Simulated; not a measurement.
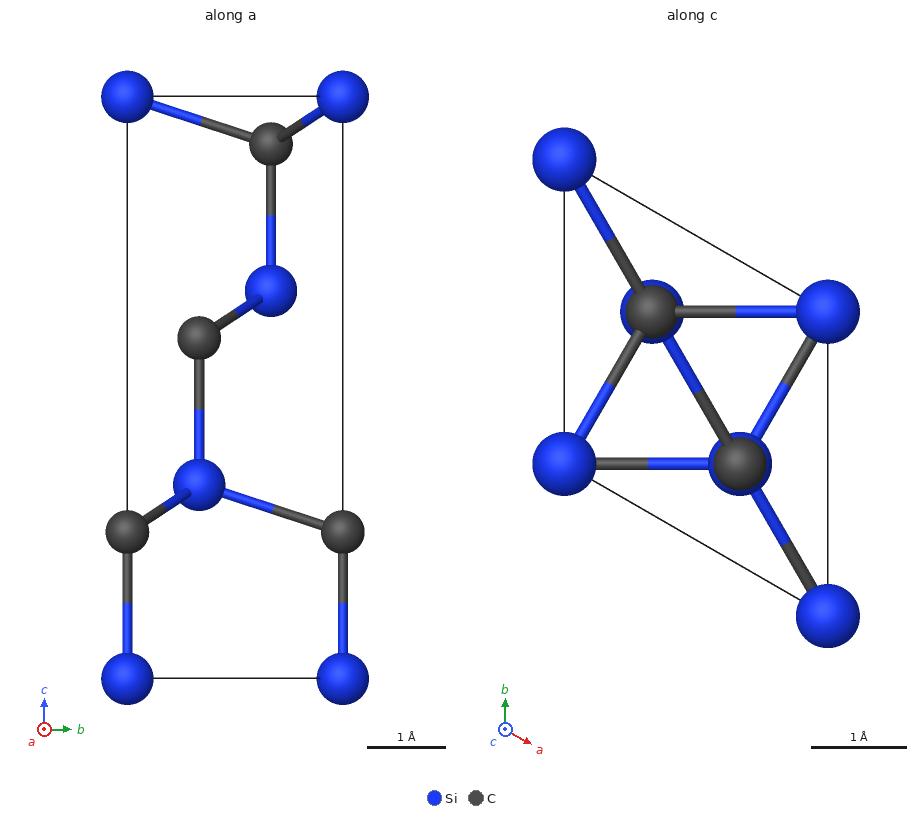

This ball-and-stick model is shown along the a axis and along the c axis. The frame is the conventional unit cell; atoms at its boundary are shown with their periodic copies.

SiC, space group R3m (No. 160), a = 3.20 Å, b = 3.20 Å, c = 7.49 Å, α = 90.00°, β = 90.00°, γ = 120.00°.

Level of theory and settings: DFT, r2SCAN, plane waves, PAW, plane waves up to 500 eV, k-points about 0.30 Å⁻¹ apart, no spin polarisation.

Question: What is the band gap, if any?

Answer: A semiconductor at this level, with a gap of 1.49 eV, indirect; the smallest direct gap is 4.63 eV.

Question: What is the clamped-ion dielectric constant?

Answer: ε∞ averages 6.8.

The initial geometry was a structure type filled with these elements by a generator (whether the compound takes this form wasn't checked). The cell was then strained or its atoms displaced on purpose. It was run through an electronic-structure code as a DFT input.

The run behind this (2 atoms in its input) took 16 s (wall time) on 2 threads of AMD EPYC 7R13 (Zen 3), with a peak memory of 0.77 GiB. The host was shared, so the time is rough. The program was a development build.
